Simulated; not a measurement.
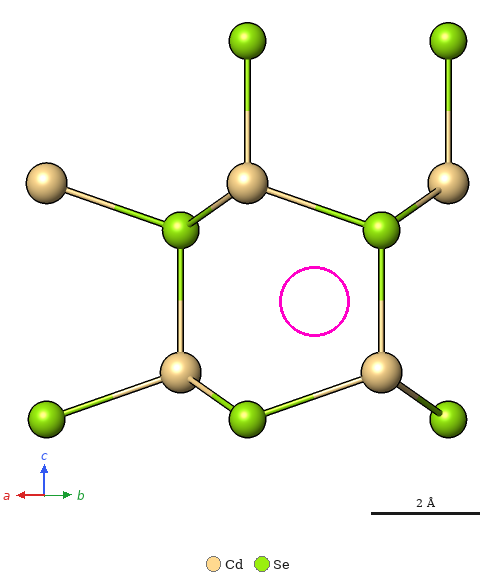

Perfect CdSe. A ball-and-stick model of the atoms within 5.4 Å of one point, in a slice 5.0 Å thick across the line of sight, seen along [110].

Level of theory: DFT, PBEsol, PAW, plane waves. Set-up: plane-wave cutoff 420 eV; k-point mesh 1 × 1 × 1; mesh shifted by (0.25, 0.25, 0.25); collinear spin. Fermi-Dirac smearing of 0.01 eV. A uniform background neutralises the charged cell. The axes drawn are those of the host's conventional cell.

An extra selenium atom is put between the host's atoms (an interstitial) at the ringed place, in charge state +1. The supercell has 96 sites, and the atoms are relaxed at the host's cell.

How do the neighbours respond?

Answer. The Se atom starts at a place that has, in the undisturbed host, about 6 Cd at 2.81 to 3.32 Å, 6 Se at 2.81 to 3.31 Å around it and ends with 1 Se at 2.37 Å, 1 Cd at 2.65 Å. Of the host's atoms, a selenium atom moves furthest from its site, by 1.33 Å. The Se atom itself moves about 1.53 Å from where it was put, the exact value depending on how a shift of the host is counted. The cell's net moment is 1.00 μB.

The relaxed defect, seen from the same direction:

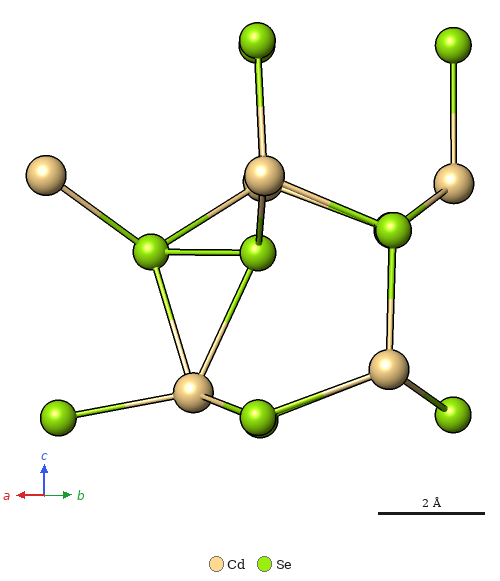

Limits of the set-up: the cell is charged, on a uniform background, and energies carry no finite-size correction.

Timing: the PBEsol relaxation behind this (97 atoms in its input) took 46 s (wall time) on one NVIDIA GB200 GPU, with 8 threads of Arm Neoverse V2. Command: `dft run in.yaml --threads 8 --pin off --max-ram 118750MiB --runs-dir r --events-out ev --progress --plain --backend cuda --devices 0, --max-vram 170GiB`. The machine was shared, so the time is rough. The program was a development build.
